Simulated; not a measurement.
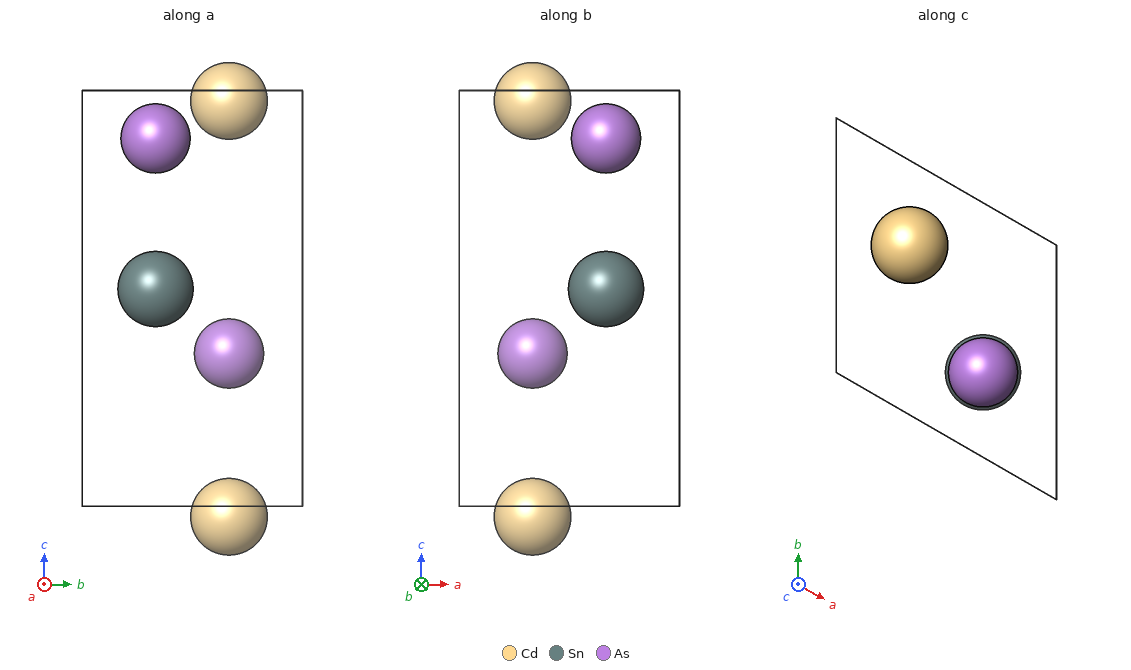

A spheres-only rendering, viewed along the a axis, along the b axis and along the c axis. Lines trace the edges of the conventional unit cell.

Lattice parameters: a = 4.330 Å, b = 4.330 Å, c = 7.076 Å, α = 90.00°, β = 90.00°, γ = 120.00°. Put a along x and b in the xy plane.

**Express the structure as a POSCAR file, with free fractional coordinates to two decimals.**

```
Cd Sn As
1.0
     4.330    0.000    0.000
    -2.165    3.750    0.000
     0.000    0.000    7.076
Cd Sn As
1 1 2
Direct
  0.3333 0.6667 0.98
  0.6667 0.3333 0.52
  0.3333 0.6667 0.37
  0.6667 0.3333 0.88
```

The initial geometry was a structure type filled with these elements by a generator (whether the compound takes this form wasn't checked). Earlier steps of the study may have refined or changed the cell and positions. It was set up as input for a calculation with the program.

Time and hardware: the HSE06 single point behind this (4 atoms in its input) was stopped at its time limit after 12 min of wall time on 2 threads (processor not recorded). The program was a development build.
